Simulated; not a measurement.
```
CELL_PARAMETERS angstrom
2.55931 0.00000 0.00000
0.00000 2.55931 0.00000
0.00000 0.00000 2.55931
ATOMIC_POSITIONS crystal
Co 0.00000 0.00000 0.00000
O 0.50000 0.50000 0.50000
```

Space group Pm-3m; started from the CsCl (B2) prototype, which need not be the ambient phase; computed pressure about 21 GPa in this cell; Hubbard U of 3.32 eV on Co d only; spin-polarised.

Computed with DFT r2SCAN+U, scalar-relativistic, plane waves, PAW.

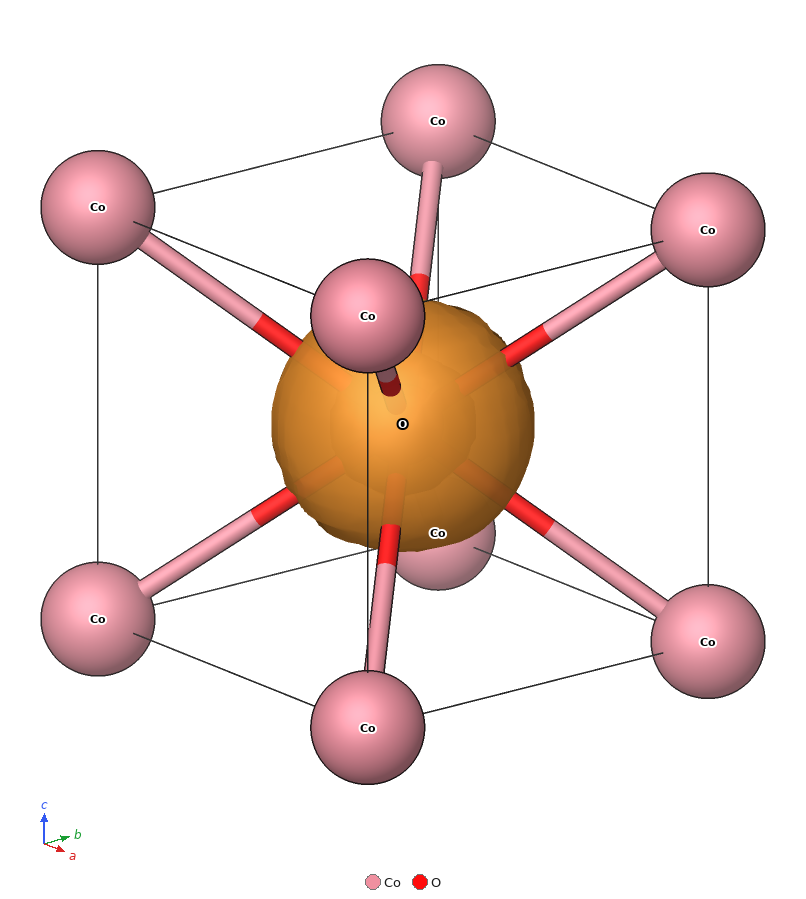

CoO. Isosurface of the electron localisation function at 0.75 (orange), seen at an oblique angle. Only the valence region is drawn (cores and ρ < 0.01 e/Å³ removed). Sticks mark near contacts.

Core electrons are frozen (PAW), and the valence fields are smoothed inside the atomic spheres.

What do the ELF domains correspond to?

Answer. The surface consists of one region wrapped around O (its valence shell), counted in one cell of 2 atoms. Any copies at cell faces, edges or corners count once. Along the contacts the grid gives the following. Co–O (2.22 Å): the ELF peaks at about 0.80 in the valence shell of O, 0.6 Å from its nucleus, and is about 0.15 at the midpoint: no shared electron pair shows on this line.

Does the calculation give a band gap?

Answer. It is gapped, with a Kohn–Sham gap of 2.3 eV at the computed k-points (the band edges may lie off the mesh, which would make the gap smaller).

The r2SCAN+U single point behind this (2 atoms in its input) took 6 s on one thread of AMD EPYC 9R45 (Zen 5), with a peak memory of 0.56 GiB. Launch command: `dft run input.yaml --threads 1 --pin off --max-ram 2560MiB --backend cpu --events-out ev --progress --plain --runs-dir out`. The host was shared, so the time is rough. The program was a development build.
